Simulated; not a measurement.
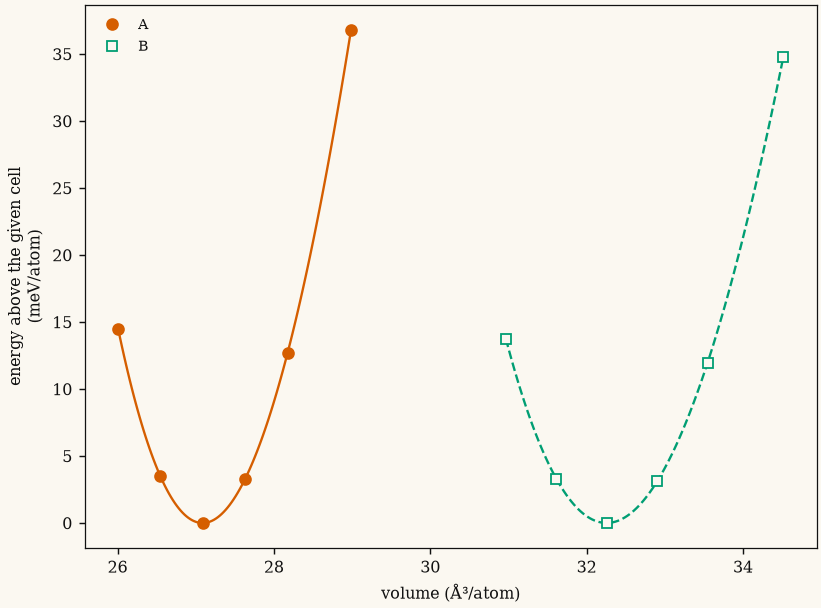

The figure compares two calculations of the energy against volume, each curve from its own zero. The first is for ThSb, space group Fm-3m (No. 225) (cell built by us, not taken from a database).

The cell holds 2 atoms.

How it was computed, with an electronic-structure code: plane-wave density functional theory, PAW datasets, Gaussian smearing 0.05 eV: equation of state, the given cell scaled in volume with shape and atoms relaxed at each volume (as far as symmetry leaves them free); third-order Birch-Murnaghan fit. Level: PBE, spin-orbit.

PAW set soft_2; wave cutoff 420 eV; k mesh 10×10×10; symmetry use detected.

In the second, Sb is replaced by As on all its sites, which gives ThAs in the same structure.

Which of A and B is the second calculation, and what did the change do?

Answer. A. The equilibrium volume falls from 32.26 to 27.09 Å³/atom (−16 %) and the bulk modulus rises from 79.6 to 100.1 GPa (+26 %).

V0 and the bulk modulus come from third-order Birch–Murnaghan fits.

Time and hardware: 12 of the runs behind this (inputs of 2 atoms) took 5.6 to 41 s of wall time each (median 7.3 s), on 4 threads of Arm Neoverse V1 or Arm Neoverse V2. The hosts were shared, so the times are rough. The program was a development build.
